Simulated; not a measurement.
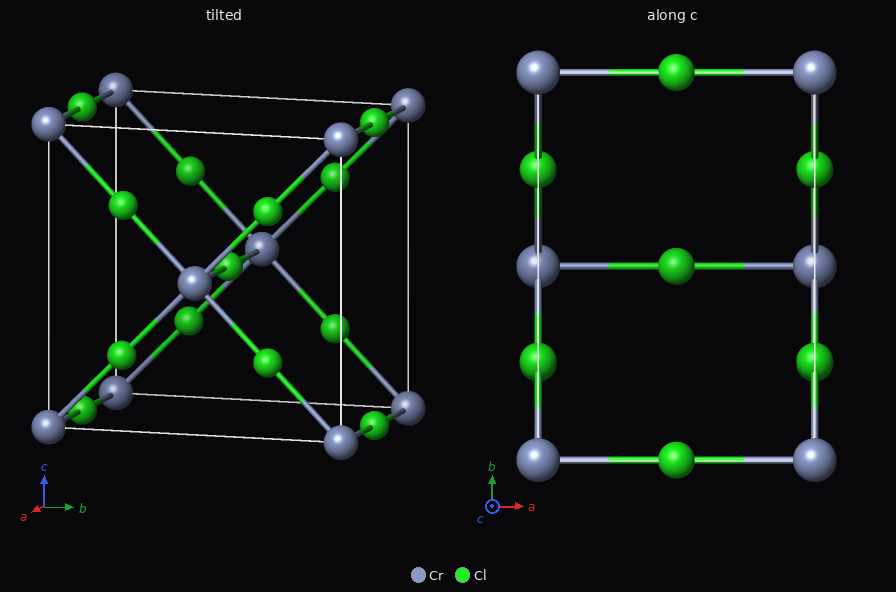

A ball-and-stick rendering, viewed slightly off an axis and along the c axis. The wireframe shows the unit cell. Cell: a = 4.83 Å, b = 6.77 Å, c = 6.77 Å, α = 90.00°, β = 90.00°, γ = 90.00°.

Source of the structure: a structure type filled with these elements by a generator (whether the compound takes this form wasn't checked). The cell was then strained or its atoms displaced on purpose. A calculation with the program used it as input.

Explain the picture.

Answer. The stoichiometry is CrCl₃. Strictly the space group is Amm2 (No. 38, within 0.01 Å). It is a distorted form of a primitive cubic structure, space group Pm-3m (No. 221) within 0.25 Å: ReO₃ type. Atoms per cell: 8 (2 Cr, 6 Cl). The Cr atoms are each bonded to six Cl in an octahedral arrangement at about 2.3 to 2.4 Å. Cl bonds to two Cr in a linear arrangement at about 2.3 to 2.4 Å. The bonds build a three-dimensional framework.

Results below were computed with DFT PBE+U, scalar-relativistic, plane waves, PAW; the settings were a cutoff energy of 420 eV, k-points about 0.31 Å⁻¹ apart, Gaussian smearing of 0.05 eV, U_eff = 3.70 eV on Cr d, collinear spins.

Which atoms carry magnetic moments in this run, and how do they order?

Answer. The state reached is antiferromagnetic. Sizes: Cr 3.0 μB; net moment 0.0 μB in the run's cell of 8 atoms.

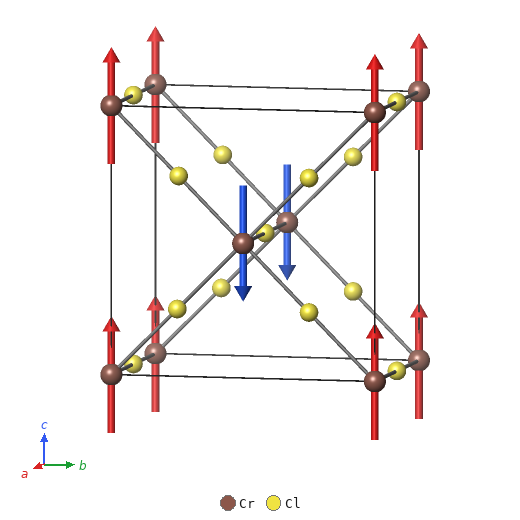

Site moments above 0.25 μB as arrows, small induced ones on non-metal atoms left out (red along the largest or up, blue against, purple across). The run's cell of 8 atoms is drawn in a reduced setting, so axes and origin can differ from the first picture.

What does the calculation say: metal or gapped?

Answer. No gap: in this calculation bands cross the Fermi level.

Are forces and stress small enough to call this relaxed?

Answer. No. The largest force is 0.41 eV/Å, on Cl. The pressure is 0.0 GPa, close to zero.

Time and hardware: the PBE+U single point behind this (8 atoms in its input) took 36 s (wall time) on 2 threads of Arm Neoverse V2, with a peak memory of 0.86 GiB. Command: `dft run input.yaml --threads 2 --pin off --max-ram 2662MiB --backend cpu --events-out ev --progress --plain --runs-dir out`. The host was shared, so the time is rough. The program was a development build.
